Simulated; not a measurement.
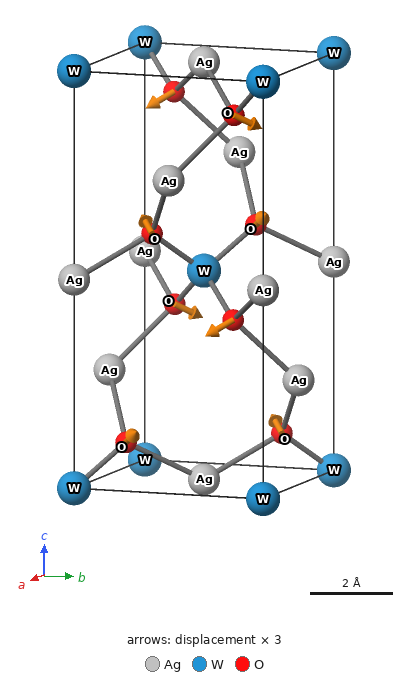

A relaxation of a crystal of Ag$_{2}$WO$_{4}$ (built on the Al2ZnS4-82 type type). The starting structure is drawn; orange arrows show the displacements (the part carried along by the change of the cell is left out), magnified 3 times.

A ball-and-stick model of the conventional cell (2 times the calculation's cell), seen slightly off an axis. Lengths and directions refer to the drawn axes.

The calculation used DFT, r2SCAN+rVV10, plane waves, PAW. (plane-wave cutoff 500 eV; k-point mesh 6 × 6 × 6; occupations fermi dirac; smearing width 0.03 eV; no spin polarisation; cell and atoms relaxed; force threshold 0.01 eV/Å; at most 120 steps)

> What did the optimiser do to the structure, and how much energy did it gain?

The largest moves relative to the cell, 0.28 Å, are those of O atoms. Ag and W stay in place. Cell: a = b 4.960 → 5.041 Å (+1.6 %), c 10.373 → 8.977 Å (−13.5 %). Volume −10.6 %. Some distances before and after: Ag–O 2.297 → 2.337 Å, Ag–O 2.277 → 2.287 Å. Bond angles that change, for instance: O–Ag–O 93.4° → 115.1°, Ag–O–W 123.4° → 111.3°, O–Ag–O 118.1° → 106.7°. The space group stays I-4 (No. 82). After 8 accepted moves (9 points after the start) the energy has fallen by 8.0 meV per atom. Largest force component: 0.28 eV/Å at the start, 0.0012 eV/Å at the end. The pressure goes from −0.33 to 0.00 GPa. At 1 point the geometry stayed and the basis and grid were re-selected for the new cell (energy shift of 0.8 meV per atom at most each time).

Time and hardware: the r2SCAN+rVV10 relaxation behind this (7 atoms in its input) took 2.7 min (wall time) on 4 threads of Arm Neoverse V1, with a peak memory of 1.2 GiB. Launch command: `dft run input.yaml --threads 4 --pin off --max-ram 4608MiB --backend cpu --events-out ev --progress --plain --runs-dir out`. The host was shared, so the time is rough. The program was a development build.
